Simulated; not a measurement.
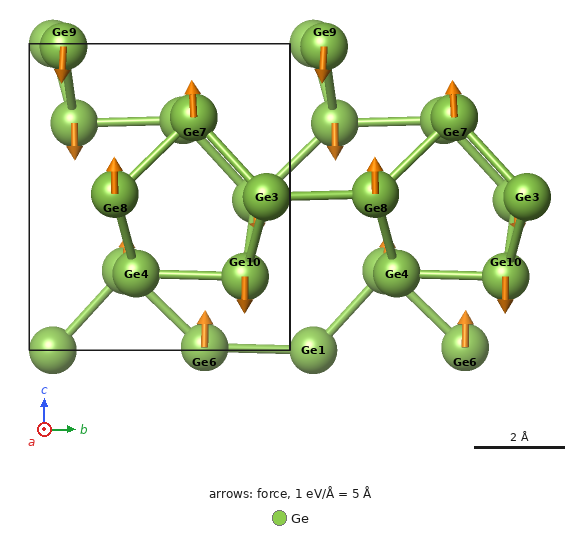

Starting geometry of crystalline Ge (a generated structure, set up in P4_32_12) with the computed forces as orange arrows. Style: ball-and-stick. Shown: the cell of the calculation, repeated 1 × 2 × 1 with one cell outlined, along the a axis.

Theory: DFT, PBE, plane-wave PAW, default files, scalar-relativistic, frozen cores. (plane-wave cutoff 420 eV; k-point mesh 8 × 8 × 7; occupations fermi dirac; smearing width 0.02 eV; no spin polarisation; potentials kind: paw, frozen_core: stored; atoms relaxed in a fixed cell; force threshold 0.02 eV/Å; at most 60 steps)

Is this structure relaxed? If not, where do the atoms go?

It isn't relaxed: the largest force vector, on Ge atoms, is 0.17 eV/Å. The atoms end up moving mostly along the starting forces (cosine between the two patterns 0.90). The largest moves, 0.063 Å, are those of Ge atoms. The lattice vectors keep their values. Some distances before and after: Ge–Ge 2.451 → 2.471 Å, Ge–Ge 2.466 → 2.483 Å, Ge–Ge 2.438 → 2.450 Å. Bond angles that change, for instance: Ge–Ge–Ge 128.3° → 125.7°, Ge–Ge–Ge 105.4° → 107.9°. The space group stays P4_32_12 (No. 96). After 2 geometry steps the energy has fallen by 3.3 meV per atom. Largest force component: 0.17 eV/Å at the start, 0.0062 eV/Å at the end. The run took 62 s on 4 threads of Intel(R) Xeon(R) Platinum 8488C (Sapphire Rapids), with other jobs on the host, peak memory 1.7 GiB.
